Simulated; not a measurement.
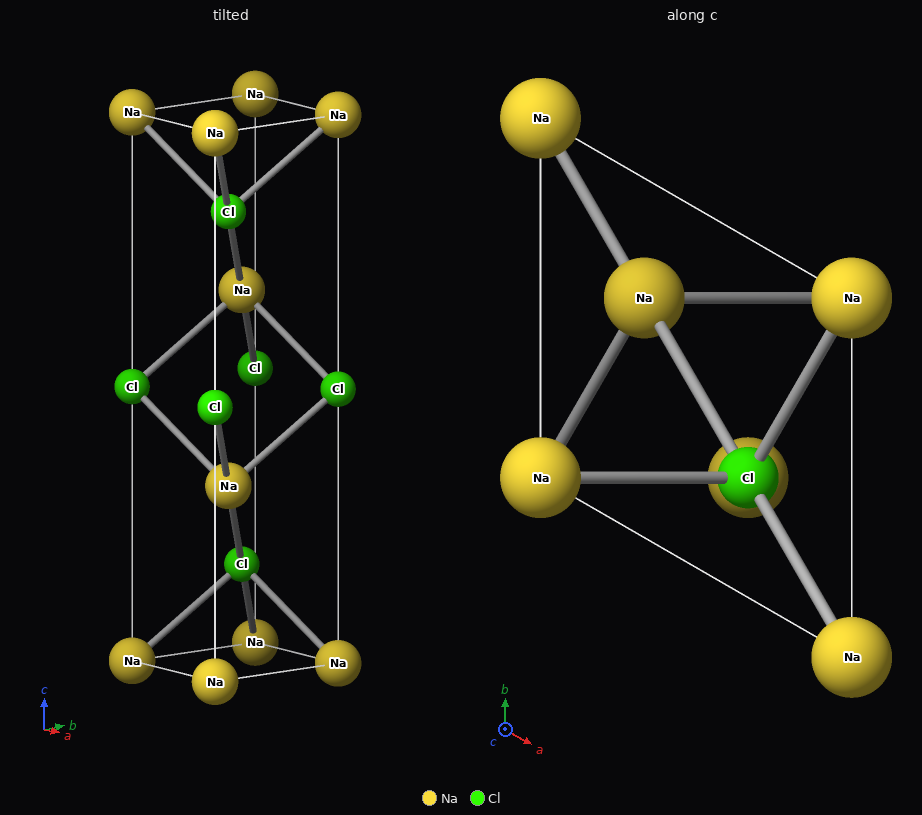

The image is a ball-and-stick drawing of a crystal, viewed slightly off an axis and along the c axis. Lines trace the edges of the conventional unit cell.

NaCl, space group R-3m (No. 166), a = 3.783 Å, b = 3.783 Å, c = 10.070 Å, α = 90.00°, β = 90.00°, γ = 120.00°. The cell started as a structure type filled with these elements by a generator (whether the compound takes this form wasn't checked). The cell was then strained or its atoms displaced on purpose. It went into a calculation with the program.

This one geometry was computed with an electronic-structure code (DFT, plane waves, PAW) at three levels of theory: r2SCAN, PBE and HSE06. It was relaxed with r2SCAN and then strained.

Question: How does the band gap change with the level of theory?

Answer: PBE: a gap of 5.23 eV, direct; r2SCAN: a gap of 6.03 eV, direct; HSE06: a gap of 6.62 eV, direct.

Question: Collect the results in a table.

Answer:
| level | cutoff (eV) | k-mesh of the run's cell | gap (eV) | pressure (GPa) |
| --- | --- | --- | --- | --- |
| r2SCAN | 500 | 8×8×8 | 6.03 | 1.8 |
| PBE | 420 | 8×8×8 | 5.23 | 3.1 |
| HSE06 | 420 | 6×6×6 | 6.62 | 2.4 |

Gaps are taken on the k-mesh or band path of each run.

Wall-clock times with 2 atoms in the input: PBE single point, 0.73 s; r2SCAN single point, 1.6 s; HSE06 single point, 16 s. They ran on 4 threads of Arm Neoverse V1. The times give a sense of scale, and aren't a controlled comparison. The hosts were shared, so the times are rough. The program was a development build.
